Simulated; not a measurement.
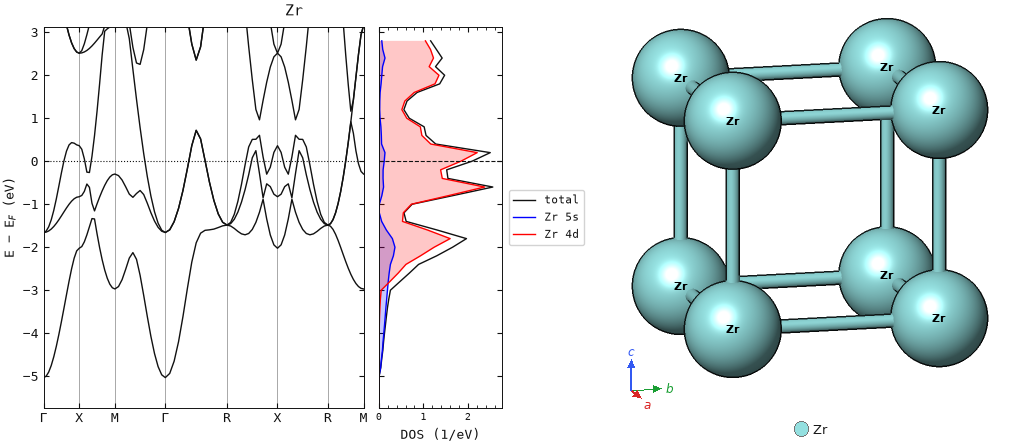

Band structure and density of states, beside the structure. Energies are counted from the Fermi level. The path runs straight from each named point to the next. The partial curves are projected on atomic shells.

The material is Zr, space group Pm-3m (No. 221), 1 atom in the cell.

Computed with an electronic-structure code: DFT, PBE, all-electron LAPW, scalar-relativistic, no spin polarisation, 13×13×13 k mesh.

### Metal, semiconductor or insulator?

A metal: 2 bands cross the Fermi level along this path.

### What carries the states at the Fermi level?

By projected weight, the states within 0.3 eV of the Fermi level are Zr 4d almost alone.

The run has no spin polarisation, and a density of states this high at the Fermi level may favour a magnetic state.

Time and hardware: the run behind this took 27 s (wall time) on one thread of AMD EPYC 7571, with a peak memory of 0.33 GiB. The host was shared, so the time is rough. The program was a development build.
